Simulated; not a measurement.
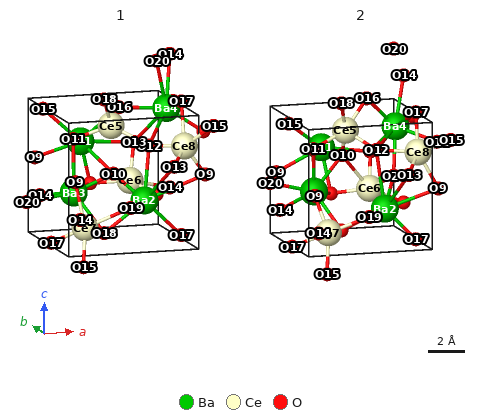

Two geometries of an amorphous cell of composition BaCeO$_{3}$ (coarse preliminary run), drawn at one scale. One is the start of a relaxation, the other its converged end. The picture is a ball-and-stick view of the cell of the calculation (origin shifted), seen slightly off an axis.

All numbers below come from DFT PBE, scalar-relativistic, plane waves, PAW. Set-up: plane-wave cutoff 420 eV; k-point mesh 1 × 1 × 1; occupations gaussian; smearing width 0.05 eV; no spin polarisation; cell relaxed at fixed shape; force threshold 0.05 eV/Å; at most 45 steps.

Which of the two is the end point?

Structure 2 is the relaxed one. The atom that moves furthest relative to the cell is O10 (1.39 Å along [−1 2 3]). By element the largest moves are O 1.39 Å, Ba 0.90 Å, Ce 0.45 Å. The volume changes by −14.1 %, with a = b = c 7.579 → 7.204 Å (−5.0 %). Some distances before and after: Ba1–O11 2.659 → 4.738 Å, Ba4–O20 4.838 → 2.818 Å, Ce8–O11 4.160 → 2.316 Å, Ba4–O20 (another image) 3.044 → 4.762 Å. New near contacts form: Ba1–O12 (3.89 → 2.59 Å), Ba2–O16 (4.22 → 2.73 Å), Ba3–O9 (3.49 → 2.74 Å), Ba4–O20 (another periodic image) (4.84 → 2.82 Å). Near contacts open: Ba1–O11 (2.66 → 4.74 Å), Ba1–O16 (3.28 → 4.75 Å), Ba2–O10 (2.84 → 4.16 Å), Ba4–O20 (3.04 → 4.76 Å). Bond angles that change, for instance: O11–Ce5–O16 100.9° → 156.0°, O13–Ba4–O16 67.0° → 111.5°, O10–Ba1–O15 134.1° → 89.6°. After 24 accepted moves (26 points after the start) the energy has fallen by 184 meV per atom. The largest force component goes from 1.7 to 0.029 eV/Å. Pressure: −4.02 GPa at the start and −0.12 GPa at the end. At 2 points the geometry stayed and the basis and grid were re-selected for the new cell (energy shift of 3.6 meV per atom at most each time).

Limits of the set-up: the periodic images lie only 7.6 Å apart, so the values are limited by the cell's size; 4f states are treated without a Hubbard U.

Run time: the PBE cell relaxation behind this (20 atoms in its input) took 40 s on 8 threads of Arm Neoverse V1, with a peak memory of 0.59 GiB. Launch command: `dft run input.yaml --threads 8 --pin off --max-ram 14336MiB --backend cpu --events-out ev --progress --plain --runs-dir out`. The host was shared, and the program was a development build.
